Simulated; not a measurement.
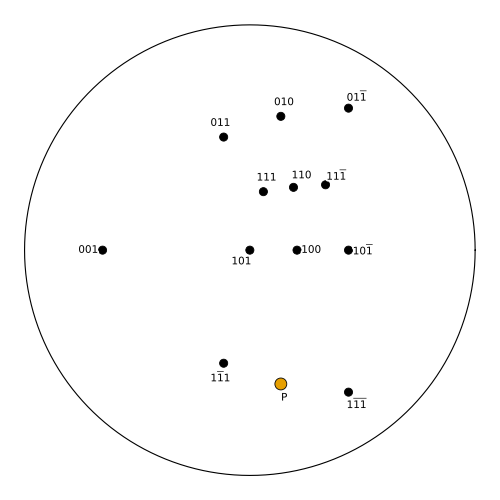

For TiCl₂, coordinates from a relaxation with DFT, PAW plane waves, r2scan; the starting structure was generated, so it need not be a known form of this composition: stereographic projection of plane normals (upper hemisphere) centred on (1 0 1). Symmetry computed with spglib at a tolerance of 0.002 Å; standard conventional cell.

a = 3.293 Å, b = 3.293 Å, c = 6.512 Å, α = 90.00°, β = 90.00°, γ = 120.00°.

Question: Index the pole marked P.

Answer: P is (1 −1 0), in four indices (1 −1 0 0), 62.7° from the centre.

Question: What is the angle between the normals of (0 0 1) and (1 1 1), and what are their d_hkl = 1/|g|?

Answer: 75.8°; d = 6.512 Å and 1.596 Å.

Cost: the run behind this (3 atoms in its input) took 36 s of wall time on 2 threads of Arm Neoverse V1, with a peak memory of 0.51 GiB. The host was shared, so the time is rough. The program was a development build.
